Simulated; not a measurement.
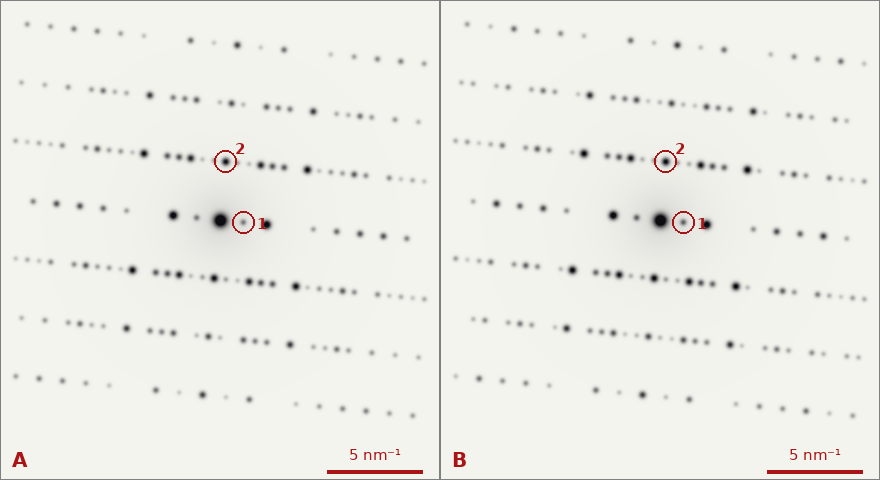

Kinematic electron diffraction patterns (300 kV, B = 0.5 Å², same scale) along [100] of the run's own cell, for the start and the end of one relaxation of GaSe with DFT, PAW plane waves, r2scan. k mesh 8×8×2. The start is a generated model structure, and the relaxation ends in the nearest stationary point of its symmetry, not necessarily the ground state. Spot 1 is 0 0 -2 and spot 2 is 0 1 0 in both.

Start structure:

```
CELL_PARAMETERS angstrom
1.85820 3.21849 0.00000
-1.85820 3.21849 0.00000
0.00000 0.00000 16.06811
ATOMIC_POSITIONS crystal
Ga 0.33333 0.33333 0.17000
Ga 0.66667 0.66667 0.67000
Ga 0.33333 0.33333 0.33000
Ga 0.66667 0.66667 0.83000
Se 0.33333 0.33333 0.60000
Se 0.66667 0.66667 0.10000
Se 0.33333 0.33333 0.90000
Se 0.66667 0.66667 0.40000
```

Which pattern belongs to the start structure, and which to the relaxed one?

Answer. A is the start: its cell gives d(1) = 8.034 Å, d(2) = 3.218 Å and an angle of 90.0°. The spot positions hardly differ, so the intensities decide: those computed from the start structure match A, and B is the relaxed structure.

Name reflections whose intensity changes strongly on relaxation.

Answer. 0 1 9 fades out of sight; 0 0 10 goes from 8.1 to 16 % of the strongest spot; 0 0 2 goes from 4.1 to 8.2 % of the strongest spot.

Summarise the relaxation behind the change.

Answer. The cell was held fixed; with the mean shift removed, the atoms moved by up to 0.07 Å relative to the cell; the space group stayed P6_3/mmc (No. 194); the free energy fell by 20 meV an atom.

Run time: the run behind this (8 atoms in its input) took 1.8 min of wall time on 2 threads of Arm Neoverse V2. Command: `dft run input.yaml --threads 2 --pin off --max-ram 3584MiB --backend cpu --events-out ev --progress --plain --runs-dir out`. The host was shared with other jobs. The program was a development build.
